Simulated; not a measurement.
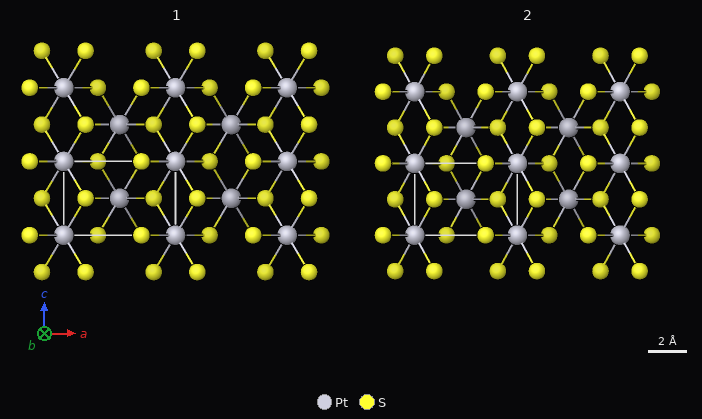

Two geometries of crystalline PtS2 (built on the rutile type), drawn at one scale. One is the start of a relaxation, the other its converged end. A ball-and-stick model of the cell of the calculation, repeated 2 × 1 × 2 with one cell outlined, seen along the b axis.

Theory: DFT, PBE, plane waves, PAW. (plane-wave cutoff 420 eV; k-point mesh 4 × 4 × 6; occupations fermi dirac; smearing width 0.02 eV; no spin polarisation; cell and atoms relaxed; force threshold 0.005 eV/Å)

> Which of the two is the end point?

Structure 2 is the relaxed one. The largest moves relative to the cell, 0.036 Å, are those of S atoms. Pt stays in place. The volume changes by −17.9 %, with a = b 5.941 → 5.458 Å (−8.1 %), c 3.921 → 3.816 Å (−2.7 %). Some distances before and after: S–S 3.277 → 2.939 Å, Pt–S 2.563 → 2.390 Å, Pt–S 2.555 → 2.408 Å. Bond angles that change, for instance: Pt–S–Pt 100.2° → 104.8°, S–Pt–S 100.2° → 104.8°, S–Pt–S 79.8° → 75.2°. The space group stays P4_2/mnm (No. 136). Over 5 accepted moves (6 points after the start) the energy falls by 218 meV per atom. The largest force component goes from 0.42 to 0.00014 eV/Å. Pressure: −13.85 GPa at the start and 0.01 GPa at the end. The SCF was repeated once at an unchanged geometry on a basis and grid sized afresh for the cell, which shifted the energy by 0.6 meV per atom at most.

Run time: the PBE relaxation behind this (6 atoms in its input) took 12 s on 2 threads of AMD EPYC 7R13 (Zen 3), with a peak memory of 0.65 GiB. Launch command: `dft run input.yaml --threads 2 --pin off --max-ram 20275MiB --backend cpu --events-out ev --progress --plain --runs-dir out`. The host was shared, and the program was a development build.
